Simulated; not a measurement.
Density-of-states calculation of GdCu (part 2 of 2)

Continued. System: GdCu (disordered cell, 18 atoms in the cell). Method: DFT PBE, scalar-relativistic, plane waves, PAW, spin-polarised; cutoff 420 eV, 2×2×2 k-mesh, Gaussian smearing of 0.05 eV, collinear spins. It belongs to a series of runs on one base structure; here: the glass on a finer mesh.

Geometry of the input (Å; fractional positions):
```
7.4129  0.0000  0.0000
0.0000  7.4129  0.0000
0.0000  0.0000  7.4129
Cu 0.8795  0.8110  0.0546
Cu 0.3057  0.1016  0.2385
Cu 0.3212  0.0221  0.6185
Cu 0.6377  0.1673  0.1592
Cu 0.8325  0.0793  0.6065
Cu 0.9330  0.0989  0.2709
Cu 0.4095  0.6371  0.6613
Cu 0.1308  0.6977  0.8179
Cu 0.2304  0.8007  0.1099
Gd 0.5577  0.3079  0.5030
Gd 0.8528  0.4800  0.1930
Gd 0.0746  0.8012  0.4538
Gd 0.1243  0.3311  0.5167
Gd 0.8049  0.5178  0.7738
Gd 0.5568  0.9409  0.8823
Gd 0.5801  0.8256  0.3800
Gd 0.3715  0.4535  1.0463
Gd 0.0619  0.0949  0.9146
```

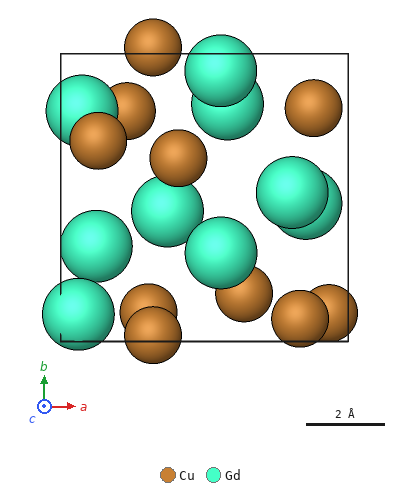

*The structure (spheres-only view of the cell of the calculation, along the c axis). An atom can appear more than once, as a periodic image.*

**Output, continued**
```
  k-point 1 ↑: bands = ["-99.8845", "-99.8035", "-99.7877", "-99.6719", "-99.6251", "-99.6055", "-99.5673", "-99.5467", "-99.5199", "-57.3123", ... 83 levels left out ..., "8.6069", "8.6111", "8.6161", "8.6206", "8.6261", "8.6292", "8.6332", "8.6347", "8.6360", "8.6396", "8.6433", "8.6466", "8.6491", "8.6540", "8.6556", "8.6592", "8.6648", "8.6675", "8.6731", "8.6795", "8.6810", "8.6917", "8.6957", "8.7012", "8.7063", "8.7105", "8.7171", "8.7199", "8.7370",
      "8.7392", "8.7478", "8.7521", "8.7624", "8.7662", "8.7683", "8.7738", "8.7784", "8.7792", "8.7877", "8.7888", "8.7915", "8.7961", "8.8041", "8.8146", "8.9641", "9.0325", "9.1607", "9.3447", "9.3971", "9.4790", "9.4948", "9.5338", "9.5502", "9.5766", "9.5932", "9.6253", "9.6757", "9.7354", "9.7873", "9.7967", "9.8317", "9.8697", "9.8776", "9.9018", "9.9462", "9.9701", "10.0189", "10.0490", "10.0682",
      "10.1090", "10.1275", "10.1622", "10.1747", "10.2337", "10.2569", "10.2708", "10.3058", "10.3459", "10.3688", "10.3926", "10.4187", "10.4551", "10.4986", "10.5096", "10.5553", "10.5891", "10.6057", "10.6463", "10.7128", "10.7438", "10.7611", "11.0044", "11.0476", "11.0509", "11.2014", "11.4414", "11.7394", "11.8092", "12.0007", "12.1644", "12.2804", "12.6227", "12.7699", "12.8997", "13.0415", "13.2264", "13.4052", "13.4502", "13.5469",
      "13.5960", "13.7931", "13.8174", "13.9406", "14.0829", "14.2277", "14.2928", "14.4372", "14.6506", "14.7542", "14.8658", "15.0009", "15.2372", "15.3213", "15.3937", "15.5184", "15.7662", "15.8932", "15.9905", "16.1458", "16.2590", "16.5299", "16.7312", "16.8090", "16.8921", "17.0490", "17.1915", "17.2783", "17.7192", "17.7366", "17.8678", "17.8907", "17.9816", "18.0376", "18.2722", "18.3950", "18.6353", "18.7863", "18.9693", "19.1078",
      "19.2896", "19.9147", "20.2222", "20.6214", "20.6970", "20.8505", "21.0706", "21.1411", "21.4775", "21.5029", "21.5513", "21.6945", "21.8358", "21.8986", "22.0737", "22.4426", "22.5973", "22.6276", "22.8345", "22.9410", "23.1557", "23.2734", "23.3973", "23.5149", "23.7570", "24.0285", "24.1555", "24.3107", "24.4626", "24.4873", "24.7045", "24.8310", "25.2552", "25.4098", "25.4422", "25.6469", "25.8147", "25.9965", "26.1740", "26.3975",
      "26.4504", "26.5617", "26.7972", "26.9576", "27.2635", "27.3789", "27.5069", "27.7949", "27.8680", "27.9705", "28.2195"]
  k-point 2 ↑: bands = ["-99.8845", "-99.8035", "-99.7877", "-99.6719", "-99.6251", "-99.6055", "-99.5673", "-99.5467", "-99.5199", "-57.3123", ... 83 levels left out ..., "8.6106", "8.6146", "8.6178", "8.6206", "8.6287", "8.6297", "8.6321", "8.6347", "8.6360", "8.6386", "8.6411", "8.6480", "8.6485", "8.6505", "8.6579", "8.6591", "8.6645", "8.6685", "8.6727", "8.6762", "8.6862", "8.6920", "8.6956", "8.7069", "8.7092", "8.7121", "8.7151", "8.7183", "8.7251",
      "8.7334", "8.7508", "8.7562", "8.7611", "8.7674", "8.7717", "8.7729", "8.7760", "8.7815", "8.7861", "8.7873", "8.7937", "8.7994", "8.8009", "8.8096", "9.0486", "9.1416", "9.1645", "9.2705", "9.3977", "9.4631", "9.5127", "9.5278", "9.5493", "9.5690", "9.5916", "9.6251", "9.6819", "9.7032", "9.7297", "9.7655", "9.7943", "9.8246", "9.8719", "9.8795", "9.9653", "9.9943", "10.0386", "10.0459", "10.0651",
      "10.0844", "10.1386", "10.1482", "10.1872", "10.2093", "10.2543", "10.2896", "10.3016", "10.3603", "10.3852", "10.3899", "10.4225", "10.4447", "10.5015", "10.5179", "10.5542", "10.5811", "10.6191", "10.6762", "10.7005", "10.7310", "10.8041", "10.9378", "10.9450", "11.0154", "11.1828", "11.3789", "11.7179", "11.9412", "12.1212", "12.2940", "12.4323", "12.5321", "12.7211", "12.8100", "12.8416", "12.9501", "13.1463", "13.2618", "13.4745",
      "13.5883", "13.7086", "13.8285", "14.0254", "14.1571", "14.2900", "14.5107", "14.5554", "14.6619", "14.8084", "14.9371", "15.0669", "15.1982", "15.3552", "15.4582", "15.5214", "15.7902", "15.9435", "16.2217", "16.2764", "16.3528", "16.5144", "16.6858", "16.8609", "16.9152", "16.9780", "17.2098", "17.4812", "17.6243", "17.6959", "17.9493", "18.0058", "18.0998", "18.2925", "18.4528", "18.5055", "18.7061", "18.9146", "18.9887", "19.2805",
      "19.4355", "19.7066", "19.7937", "20.1635", "20.3589", "20.5509", "20.6696", "21.0016", "21.1737", "21.2170", "21.4308", "21.5593", "21.7097", "21.8469", "22.2956", "22.3399", "22.3868", "22.7450", "22.8938", "23.0456", "23.2260", "23.3959", "23.6585", "23.6884", "23.9136", "24.0830", "24.1602", "24.3906", "24.5717", "24.8062", "24.8401", "24.9650", "25.0493", "25.2643", "25.3404", "25.7667", "25.8677", "26.0198", "26.1529", "26.4534",
      "26.5531", "26.6302", "26.7041", "27.0981", "27.2718", "27.2883", "27.4197", "27.7071", "27.8446", "27.9084", "28.0911"]
  k-point 7 ↓: bands = ["-99.8634", "-99.7898", "-99.7680", "-99.6582", "-99.5982", "-99.5878", "-99.5443", "-99.5230", "-99.5153", "-57.2933", ... 83 levels left out ..., "9.9135", "9.9639", "9.9749", "10.0024", "10.0361", "10.0862", "10.1276", "10.1481", "10.1525", "10.1880", "10.2465", "10.2658", "10.2910", "10.3136", "10.3279", "10.3567", "10.3816", "10.4271", "10.4467", "10.4896", "10.5159", "10.5406", "10.5835", "10.5871", "10.6471", "10.6774", "10.7354", "10.8033", "10.8739",
      "10.9553", "11.0703", "11.2258", "12.4371", "12.6806", "12.7680", "12.8940", "12.9940", "13.0360", "13.0819", "13.1794", "13.2134", "13.3047", "13.4103", "13.5135", "13.5457", "13.6058", "13.6172", "13.6428", "13.6503", "13.6646", "13.6781", "13.6826", "13.6928", "13.7029", "13.7125", "13.7275", "13.7305", "13.7525", "13.7594", "13.7704", "13.7778", "13.7818", "13.7937", "13.8008", "13.8119", "13.8224", "13.8320", "13.8327", "13.8385",
      "13.8394", "13.8473", "13.8658", "13.8727", "13.8793", "13.8796", "13.8842", "13.8957", "13.9025", "13.9151", "13.9172", "13.9204", "13.9276", "13.9350", "13.9433", "13.9482", "13.9611", "13.9655", "13.9675", "13.9751", "13.9858", "13.9894", "14.0048", "14.0091", "14.0156", "14.0169", "14.0215", "14.0321", "14.0409", "14.0525", "14.0664", "14.0841", "14.0922", "14.1262", "14.1344", "14.2137", "14.2256", "14.2705", "14.3191", "14.3580",
      "14.5228", "14.5875", "14.7553", "14.8814", "15.0112", "15.0641", "15.1946", "15.3528", "15.3702", "15.4939", "15.5764", "15.6029", "15.7329", "15.8905", "16.2700", "16.4417", "16.6069", "16.7386", "16.8012", "17.1203", "17.2419", "17.5184", "17.8310", "17.9003", "18.0212", "18.0843", "18.2105", "18.3463", "18.5345", "18.7035", "18.7453", "18.9388", "19.2473", "19.3391", "19.4882", "19.6380", "19.9030", "20.0268", "20.2245", "20.3430",
      "20.4548", "20.6308", "20.8044", "20.9835", "21.1316", "21.3850", "21.5911", "21.6283", "21.7735", "21.9806", "22.2654", "22.3038", "22.6025", "22.7353", "23.0271", "23.0979", "23.4256", "23.6545", "23.8674", "23.9924", "24.1109", "24.1634", "24.3225", "24.6626", "24.8187", "25.0696", "25.1856", "25.3716", "25.4798", "25.4945", "25.7175", "25.9359", "26.0600", "26.2966", "26.4009", "26.6866", "26.8303", "26.9950", "27.1916", "27.2834",
      "27.4377", "27.6197", "27.6932", "27.8370", "27.8931", "28.1550", "28.1933", "28.4363", "28.5593", "28.6942", "28.7836"]
--- Löwdin populations: 18 sites ---
  site symbol       q [e]    m [muB]
     0     Cu     18.6564    -0.0073
     1     Cu     18.6448    -0.0184
     2     Cu     18.6175     0.0057
     3     Cu     18.6605    -0.0010
     4     Cu     18.6646     0.0075
     5     Cu     18.6521    -0.0063
     6     Cu     18.6789    -0.0021
     7     Cu     18.6976    -0.0018
     8     Cu     18.7389    -0.0014
     9     Gd     18.2584     7.2621
    10     Gd     18.2760     7.5116
    11     Gd     18.2720     7.3231
    12     Gd     18.2259     7.3829
    13     Gd     18.1232     7.4567
    14     Gd     18.0901     7.2425
    15     Gd     18.0383     7.2461
    16     Gd     17.8880     7.3463
    17     Gd     18.2626     7.2846
  spilling = 0.004667 (of n_electrons = 333.000000)
--- Bader charges: 18 sites ---
  site symbol  charge [e]  shift [e]    m [muB]
     0     Cu     -0.9759     0.0001     0.0933
     1     Cu     -0.7885     0.0001     0.0657
     2     Cu     -1.1303     0.0000     0.1095
     3     Cu     -0.9393     0.0000     0.1294
     4     Cu     -1.1995     0.0000     0.1432
     5     Cu     -0.6850     0.0000     0.0654
     6     Cu     -1.1788     0.0001     0.1312
     7     Cu     -0.7731     0.0001     0.0924
     8     Cu     -0.8251     0.0001     0.0832
     9     Gd      0.9033     0.0000     7.1932
    10     Gd      0.3929     0.0001     7.4375
    11     Gd      1.0706     0.0000     7.2111
    12     Gd      0.8214     0.0000     7.2915
    13     Gd      0.6804     0.0000     7.3607
    14     Gd      1.2634     0.0000     7.1248
    15     Gd      1.1721     0.0000     7.1560
    16     Gd      1.1066     0.0000     7.2323
    17     Gd      1.0846     0.0000     7.1992
  estimated error of the sums over rays = 9.3e-4 e
```

**File populations.tsv**
```
# site	symbol	l	j	q_up	q_dn
# orbitals = lowdin
# n_electrons = 333.000000
# spilling = 0.004667
# projection_atom_Gd: [Kr 4d10] 4f7 5s2 5p6 5d1 6s2
0	Cu	0_3S	-	0.995265	0.995070
0	Cu	0_4S	-	0.488326	0.504397
0	Cu	1_3P	-	2.997763	2.997229
0	Cu	2_3D	-	4.843182	4.835161
1	Cu	0_3S	-	0.996449	0.996303
1	Cu	0_4S	-	0.466611	0.486872
1	Cu	1_3P	-	2.998635	2.998325
1	Cu	2_3D	-	4.851525	4.850108
2	Cu	0_3S	-	0.994690	0.994453
2	Cu	0_4S	-	0.486544	0.492731
2	Cu	1_3P	-	2.997324	2.996749
2	Cu	2_3D	-	4.833062	4.821949
3	Cu	0_3S	-	0.995393	0.995193
3	Cu	0_4S	-	0.485653	0.497690
3	Cu	1_3P	-	2.997802	2.997218
3	Cu	2_3D	-	4.850893	4.840645
4	Cu	0_3S	-	0.995653	0.995450
4	Cu	0_4S	-	0.494498	0.501382
4	Cu	1_3P	-	2.997880	2.997382
4	Cu	2_3D	-	4.848002	4.834339
5	Cu	0_3S	-	0.995707	0.995556
5	Cu	0_4S	-	0.474450	0.488971
5	Cu	1_3P	-	2.998137	2.997793
5	Cu	2_3D	-	4.854590	4.846893
6	Cu	0_3S	-	0.996108	0.995939
6	Cu	0_4S	-	0.491711	0.505537
6	Cu	1_3P	-	2.998200	2.997791
6	Cu	2_3D	-	4.852363	4.841211
7	Cu	0_3S	-	0.996156	0.995986
7	Cu	0_4S	-	0.495294	0.509031
7	Cu	1_3P	-	2.998358	2.998019
7	Cu	2_3D	-	4.858074	4.846641
8	Cu	0_3S	-	0.995951	0.995796
8	Cu	0_4S	-	0.512085	0.523384
8	Cu	1_3P	-	2.998045	2.997738
8	Cu	2_3D	-	4.862693	4.853247
9	Gd	0_5S	-	0.979291	0.980636
9	Gd	0_6S	-	0.400223	0.358736
9	Gd	1_5P	-	2.982614	2.968554
9	Gd	2_5D	-	1.405304	1.052112
9	Gd	3_4F	-	6.992852	0.138121
10	Gd	0_5S	-	0.978899	0.980209
10	Gd	0_6S	-	0.432801	0.382634
10	Gd	1_5P	-	2.980998	2.964983
10	Gd	2_5D	-	1.508215	0.939656
10	Gd	3_4F	-	6.992905	0.114743
11	Gd	0_5S	-	0.984066	0.986052
11	Gd	0_6S	-	0.413042	0.378807
11	Gd	1_5P	-	2.991330	2.980227
11	Gd	2_5D	-	1.414472	0.999932
11	Gd	3_4F	-	6.994642	0.129414
12	Gd	0_5S	-	0.979948	0.980981
12	Gd	0_6S	-	0.409195	0.369711
12	Gd	1_5P	-	2.983632	2.969494
12	Gd	2_5D	-	1.438296	0.984678
12	Gd	3_4F	-	6.993362	0.116633
13	Gd	0_5S	-	0.979317	0.980340
13	Gd	0_6S	-	0.414255	0.371346
13	Gd	1_5P	-	2.981403	2.966510
13	Gd	2_5D	-	1.421707	0.894113
13	Gd	3_4F	-	6.993286	0.120970
14	Gd	0_5S	-	0.986505	0.988517
14	Gd	0_6S	-	0.392663	0.365091
14	Gd	1_5P	-	2.993127	2.985411
14	Gd	2_5D	-	1.298150	0.953043
14	Gd	3_4F	-	6.995869	0.131754
15	Gd	0_5S	-	0.986153	0.987964
15	Gd	0_6S	-	0.402684	0.381780
15	Gd	1_5P	-	2.992382	2.983967
15	Gd	2_5D	-	1.265073	0.906112
15	Gd	3_4F	-	6.995925	0.136263
16	Gd	0_5S	-	0.988146	0.989696
16	Gd	0_6S	-	0.406573	0.382426
16	Gd	1_5P	-	2.993990	2.985872
16	Gd	2_5D	-	1.231574	0.767876
16	Gd	3_4F	-	6.996873	0.144990
17	Gd	0_5S	-	0.985002	0.986815
17	Gd	0_6S	-	0.419173	0.381757
17	Gd	1_5P	-	2.991822	2.981362
17	Gd	2_5D	-	1.382664	1.007714
17	Gd	3_4F	-	6.994953	0.131337
```

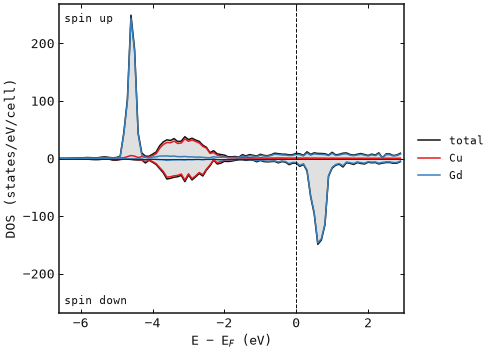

*Density of states (projected on Löwdin-orthogonalised atomic shells), with energies from the Fermi level.*

There are states at the Fermi level: a metal at this level of theory.

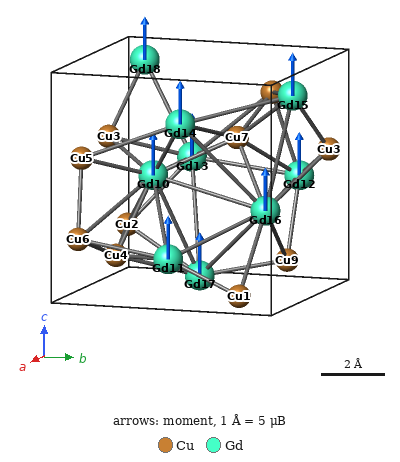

*Magnetic moments of the sites as blue arrows (ball-and-stick view of the cell of the calculation, seen slightly off an axis; atoms are numbered from 1 in the order of the input); small moments hardly show. The run is collinear, so the axis drawn is arbitrary.*

Site moments: Gd14 (7.04 μB); Gd11, Gd13 (7.03 μB); Gd17 (6.99 μB); Gd12 (6.98 μB); Gd16 (6.97 μB); Gd10, Gd18 (6.96 μB); Gd15 (6.94 μB). They are counted near the atoms and needn't add up to the moment of the cell.

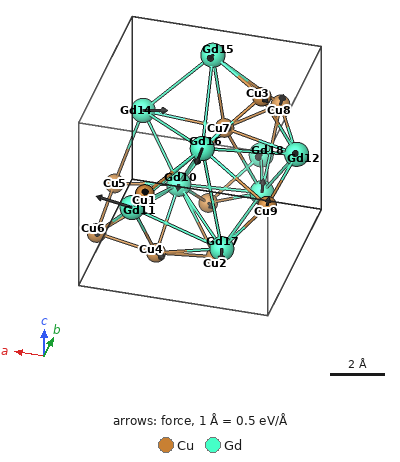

*Forces on the atoms as black arrows (ball-and-stick view of the cell of the calculation, seen at an oblique angle; atoms are numbered from 1 in the order of the input); the smallest are left out.*

The largest act on Gd11 (0.75 eV/Å); Gd14 (0.57 eV/Å); Gd16 (0.51 eV/Å); Cu4 (0.32 eV/Å), among others. The geometry is not a stationary point of this energy.

Timing: the PBE single point behind this (18 atoms in its input) took 78 s on 8 threads of Arm Neoverse V1, with a peak memory of 4 GiB. Launch command: `dft run input.yaml --threads 8 --pin off --max-ram 14336MiB --backend cpu --events-out ev --progress --plain --runs-dir out`. The host was shared, so the time is rough. The program was a development build.
